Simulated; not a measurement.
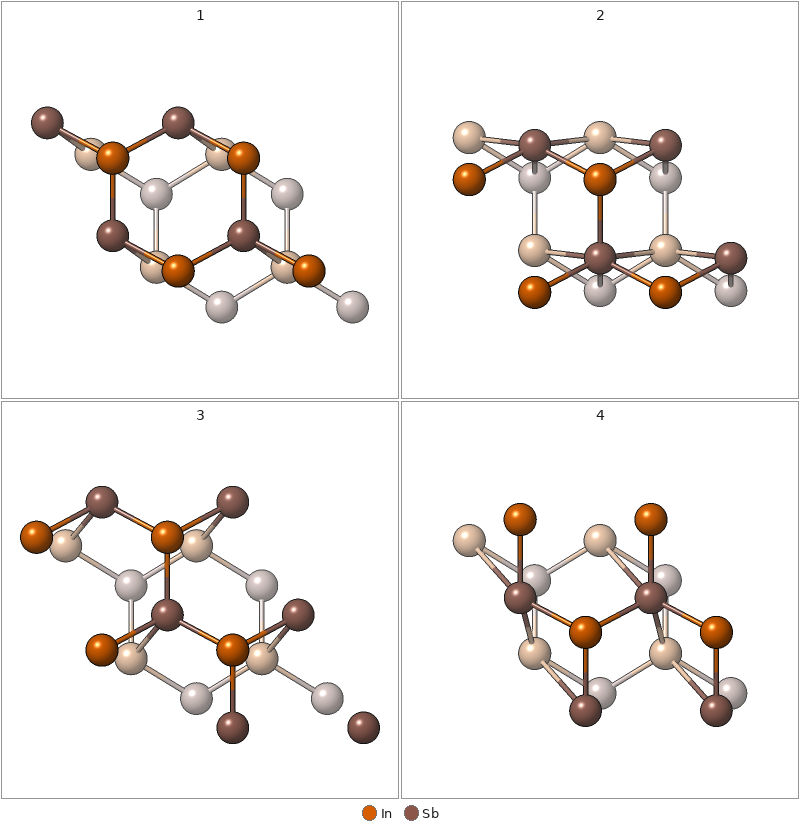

A bilayer of two InSb sheets of the honeycomb type, the upper one turned by 180 degrees about the normal (4 atoms in the cell). The upper layer of a bilayer is slid over the lower one; relaxed at each slide: the heights of all atoms; the origin of the map has Sb4 above In1. Places are given modulo a cell vector. The map is drawn in real space over the plane of the slide. Grid: 9 × 9 points; 19 points were computed and 62 follow by symmetry. Energies are in meV/Å², from the lowest grid point. Theory: DFT PBE+D3(BJ), scalar-relativistic, plane waves, PAW. Settings: cutoff 420 eV, k-mesh 6×6×1, gaussian smearing 0.05 eV, no spin polarisation.

The numbered pictures are structures from this grid. They are seen from 5° off the normal. The lower layer is drawn fainter.

Which is the most stable, and how do the others follow?

2, at (4/9, 8/9) of the cell vectors: 0.00 meV/Å²; 4, at (1/9, 4/9) of the cell vectors: 0.92 meV/Å²; 3, at (4/9, 3/9) of the cell vectors: 1.81 meV/Å²; 1, at (7/9, 2/9) of the cell vectors: 2.31 meV/Å².

The map, with the structures marked:

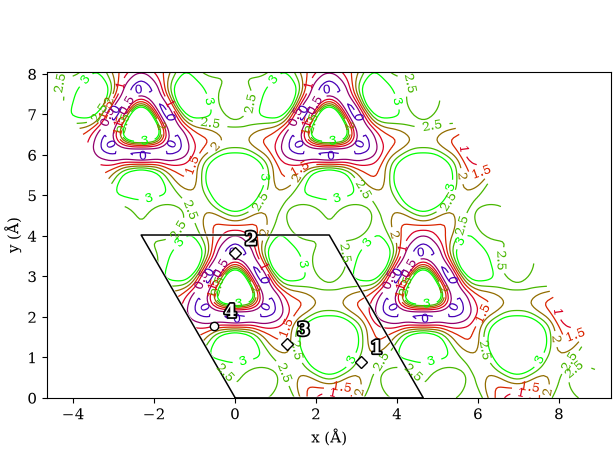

In the figure: contour lines labelled in meV/Å² (none above 3), the outline of one cell of the 2 × 2 shown. Between grid points the surface is interpolated.

PAW datasets: the set soft_1.

Time and hardware: the run behind this (4 atoms in its input) took 25 min of wall time on one thread of Arm Neoverse V2. Launch command: `dft run input.yaml --threads 1 --pin off --max-ram 3072MiB --backend cpu --events-out ev --progress --plain --runs-dir out`. The host was shared, so the time is rough. The program was a development build.
